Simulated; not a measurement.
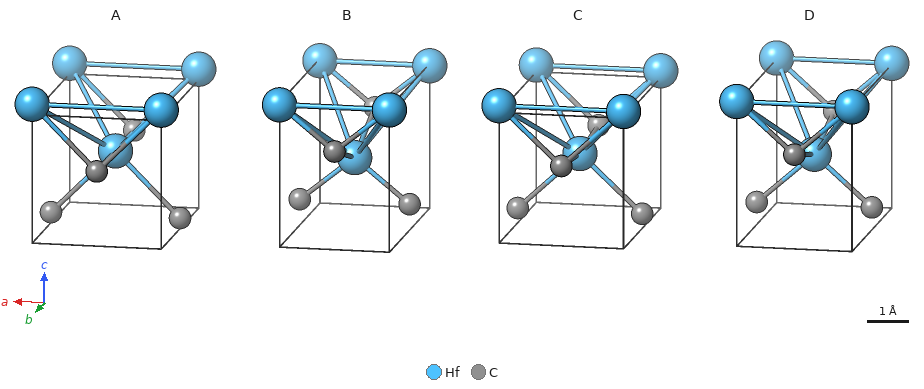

4 geometries from one relaxation of crystalline HfC (a generated structure, set up in Imm2), in shuffled order. Style: ball-and-stick. Shown: the conventional cell (2 times the calculation's cell), from a free direction. Lengths and directions refer to the drawn axes.

The run lets cell and atoms move.

The calculation used Kohn-Sham DFT of a periodic cell, HSE06, built-in PAW. Settings: plane-wave cutoff 420 eV; k-point mesh 6 × 6 × 6; occupations fermi-dirac; smearing width 0.05 eV; no spin polarisation; cell and atoms relaxed; force threshold 0.01 eV/Å; at most 40 steps.

> Put them in the order of the run, from the start to the converged end.

B, D, C, A. They are steps 0, 1, 3, 10, at +2226 meV per atom, +1032 meV per atom, +114 meV per atom relative to the last. Over 8 accepted moves (10 points after the start) the energy falls by 2226 meV per atom. Largest force component: 12 eV/Å at the start, under 0.0001 eV/Å at the end. The pressure goes from 66.11 to 0.00 GPa. The SCF was repeated twice at an unchanged geometry on a basis and grid sized afresh for the cell, which shifted the energy by 7.6 meV per atom at most. The largest moves relative to the cell, 0.32 Å, are those of Hf and C atoms. By element the largest moves are Hf 0.32 Å, C 0.32 Å. The drawn cell changes as follows: a 2.793 → 3.282 Å (+17.5 %), b 4.994 → 4.642 Å (−7.1 %), c 3.695 → 3.282 Å (−11.2 %); the volume changes by −3.0 %. Among the contacts that change: C–Hf 2.922 → 2.321 Å, C–Hf 1.795 → 2.321 Å, Hf–Hf 2.793 → 3.282 Å, Hf–Hf 3.695 → 3.282 Å. New near contacts form, among them: C–Hf (2.92 → 2.32 Å). Bond angles that change, for instance: Hf–C–Hf 147.9° → 180.0°, Hf–C–Hf 102.2° → 90.0°, Hf–C–Hf 100.0° → 90.0°. The space group (tolerance 0.01 Å) goes from Imm2 (No. 44) to Fm-3m (No. 225).

Timing: the HSE06 cell relaxation behind this (2 atoms in its input) needed 4.3 min of wall time on one NVIDIA H100 GPU, with 2 threads of AMD EPYC 7R13 (Zen 3). The host was shared, and the program was a development build.
